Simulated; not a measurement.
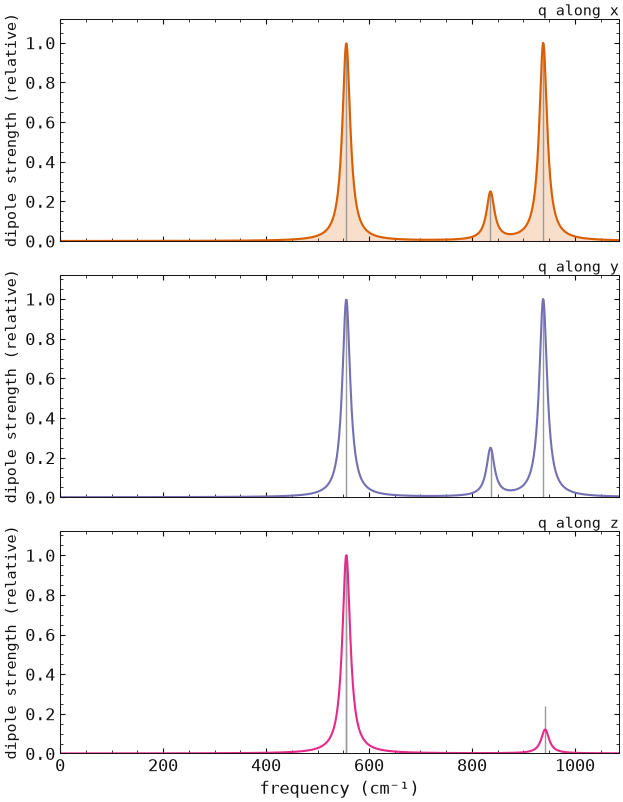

The picture above shows the polar optical modes, transverse and longitudinal, for each direction of approach to the zone centre for SiO₂, space group R-3m (No. 166) (cell built by us, not taken from a database). Lines are broadened by Lorentzians of 19 cm⁻¹ full width; each panel is scaled to its strongest line.

Structure:
```cif
data_structure
_symmetry_space_group_name_H-M 'P 1'
_symmetry_Int_Tables_number 1
_cell_length_a 2.6869
_cell_length_b 2.6870
_cell_length_c 9.3065
_cell_angle_alpha 90.019
_cell_angle_beta 98.273
_cell_angle_gamma 120.001
_cell_volume 57.38
loop_
_atom_site_label
_atom_site_type_symbol
_atom_site_fract_x
_atom_site_fract_y
_atom_site_fract_z
_atom_site_occupancy
Si1 Si 0.83283 0.41644 0.24932 1
Si2 Si 0.16717 0.58356 0.75068 1
O1 O 0.43315 0.71649 0.14961 1
O2 O 0.23254 0.11640 0.34908 1
O3 O 0.56685 0.28351 0.85039 1
O4 O 0.76746 0.88360 0.65092 1
```

Computed with an electronic-structure code: optical phonons of an insulator on the approach to the zone centre along x, y and z with the field of polar modes, imaginary frequencies are negative; plane waves with PAW datasets. Level: PBE with D3(BJ), no spin polarisation.

- wave cutoff: 420 eV
- k mesh: 10×10×4
- occupations: fixed
- pressure: 0 GPa

Q: Where do the polar lines stronger than 2 % of the strongest lie for each direction?

A: Along x the polar lines lie at 555.9, 835.9, 938.3 cm⁻¹; along y the polar lines lie at 555.9, 836.0, 938.3 cm⁻¹; along z the polar lines lie at 555.9, 556.0, 942.1 cm⁻¹.

The computed values:

| at | frequency (cm⁻¹) | dipole strength ((D/Å)²/amu) |
| --- | --- | --- |
| x | 33.9 | 0 |
| x | 33.9 | 0 |
| x | 82.5 | 0 |
| x | 537.0 | 0.004 |
| x | 537.0 | 0.005 |
| x | 538.5 | 0 |
| x | 538.5 | 0 |
| x | 555.9 | 49.7 |
| x | 556.8 | 0 |
| x | 556.9 | 0 |
| x | 685.9 | 0 |
| x | 693.2 | 0 |
| x | 835.9 | 12 |
| x | 938.3 | 49.7 |
| x | 943.0 | 0 |
| y | 33.9 | 0 |
| y | 33.9 | 0 |
| y | 82.5 | 0 |
| y | 537.0 | 0.006 |
| y | 537.0 | 0.003 |
| y | 538.5 | 0 |
| y | 538.5 | 0 |
| y | 555.9 | 49.7 |
| y | 556.8 | 0 |
| y | 556.9 | 0 |
| y | 685.9 | 0 |
| y | 693.2 | 0 |
| y | 836.0 | 12 |
| y | 938.3 | 49.7 |
| y | 943.0 | 0 |
| z | 33.9 | 0 |
| z | 33.9 | 0 |
| z | 82.5 | 0 |
| z | 537.0 | 0.009 |
| z | 537.0 | 0.009 |
| z | 538.5 | 0 |
| z | 538.5 | 0 |
| z | 555.9 | 49.7 |
| z | 556.0 | 49.7 |
| z | 556.8 | 0 |
| z | 556.9 | 0 |
| z | 685.9 | 0 |
| z | 693.2 | 0 |
| z | 942.1 | 12 |
| z | 943.0 | 0 |

The PBE+D3(BJ) phonon run behind this took 2.6 min (wall time) on one thread of Intel Xeon 6975P-C (Granite Rapids), with a peak memory of 1.2 GiB. Command: `dft run input.yaml --threads 1 --pin off --max-ram 2560MiB --backend cpu --events-out ev --progress --plain --runs-dir out`. The host was shared with other jobs. The program was a development build.
